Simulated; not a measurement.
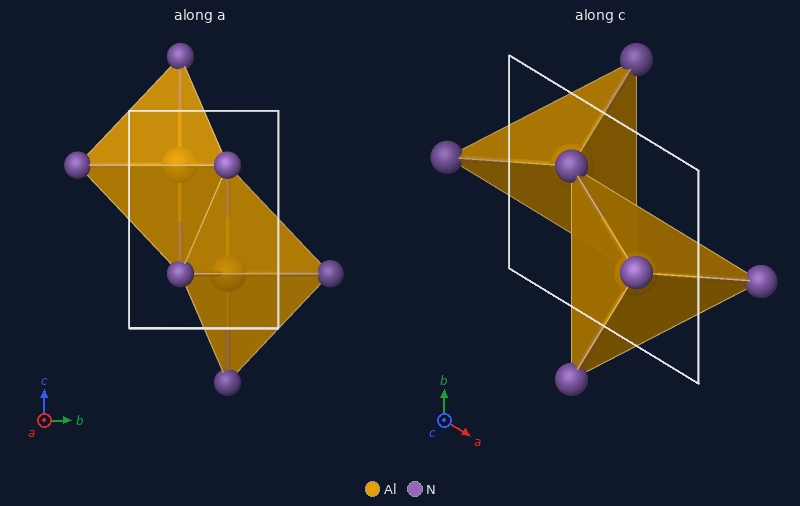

We look at a polyhedral model of the crystal along the a axis and along the c axis. The wireframe shows the simulation cell. Some neighbours outside the box are added.

Input for the calculation:
```yaml
crystal:
  lattice:
    - [3.4727673865, 0.0, 0.0]
    - [-1.7363836932, 2.851255952, 0.0]
    - [0.0, 0.0, 4.1369586244]
  atoms:
    - { symbol: Al, position: [0.3309420899, 0.6618841798, 0.25] }
    - { symbol: Al, position: [0.6690579101, 0.3381158202, 0.75] }
    - { symbol: "N", position: [0.6714503822, 0.3429007644, 0.25] }
    - { symbol: "N", position: [0.3285496178, 0.6570992356, 0.75] }
kpoints:
  mp_grid: { grid: [6, 6, 4] }
  band_path:
    path:
      - [0.0, 0.0, 0.0]
      - [0.5, 0.0, 0.0]
      - [0.3333333333, 0.3333333333, 0.0]
      - [0.0, 0.0, 0.5]
      - [0.5, 0.0, 0.5]
      - [0.3333333333, 0.3333333333, 0.5]
    npoints: 1
hamiltonian:
  xc: hse06
scf:
  occupations: { method: fixed }
  n_extra_bands: 5
output:
  forces: true
  stress: true
  eigenvalues: true
  write_density: true
  write_potential: true
  elf: true
  volumetric_format: npy
```
Run as:
```sh
dft run input.yaml --threads 4 --pin off --max-ram 3686MiB --backend cpu --events-out ev --progress --plain --runs-dir out
```

All computed values are from DFT, HSE06, plane waves, PAW. Settings: 420 eV cutoff, the zone sampled with 6×6×4 points, no spin polarisation.

Q: Is it conducting or gapped at this level?

A: An insulator at this level, with a gap of 4.39 eV, direct.

Q: State the hydrostatic pressure.

A: The computed pressure is -12.2 GPa (stretched: it would shrink). The stress isn't hydrostatic: its largest component is 18.6 GPa in size.

Provenance: a structure type filled with these elements by a generator (whether the compound takes this form wasn't checked). The cell was then strained or its atoms displaced on purpose. An electronic-structure calculation with the program was run on it.

At this level of theory the cell isn't at rest (stretched, at -12 GPa), so its distances can differ from those at equilibrium, the more so the softer the solid.

Cost: the HSE06 single point behind this (4 atoms in its input) took 1.9 min on 4 threads (processor not recorded). The program was a development build.
